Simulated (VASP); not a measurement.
**W (slab): density, localisation and related maps**

```xyz
12
Lattice="4.5029 0.0000 0.0000 -2.2514 3.8996 0.0000 0.0000 0.0000 25.1106" Properties=species:S:1:pos:R:3 pbc="T T T"
W     0.0000    2.5997    7.7685
W     0.0000    0.0000    8.4967
W     2.2515    1.2998    9.1917
W     0.0000    2.5997   10.2757
W     0.0000    0.0000   11.1393
W     2.2515    1.2998   12.0797
W     0.0000    2.5997   13.0309
W     0.0000    0.0000   13.9713
W     2.2515    1.2998   14.8348
W     0.0000    2.5997   15.9188
W     0.0000    0.0000   16.6139
W     2.2515    1.2998   17.3421
```

Level of theory: Kohn-Sham DFT of a periodic cell, PBE, VASP PAW PBE potentials, recommended in VASP 6.6.1.

The density is the valence pseudo-density of a PAW calculation; it isn't the true density close to the nuclei.

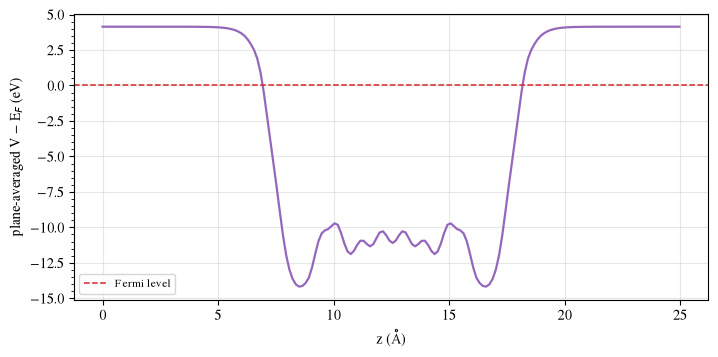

Figure 1. Plane average of the electrostatic potential energy of an electron across the slab.

### How far above the Fermi level of the calculation is the vacuum level?

4.1 eV.

### How thick is the slab, and how wide the vacuum?

The outermost nuclei are 9.6 Å apart, in 12 atomic planes; the rest of the cell's height, 15.5 Å, is vacuum.

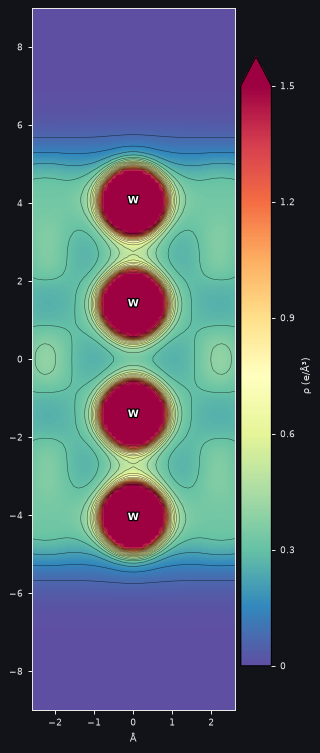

Figure 2. Valence charge density (pseudo) on the (11̄0) plane of the calculation cell, a cut from vacuum to vacuum.

### Describe what can be read from this map.

- The plane passes through W nuclei.
- W–W (2.64 Å): the density is about 0.52 e/Å³ at the midpoint.
- W–W (2.83 Å): ρ is about 0.34 e/Å³ halfway.
- The density dies away to nearly zero in the vacuum.

Timing: the VASP run behind this took 3.2 min (wall time) on 8 MPI ranks of Intel Xeon 6975P-C (Granite Rapids). Command: `mpirun -np 8 vasp_std > vasp.out`. The host was shared, so the time is rough.
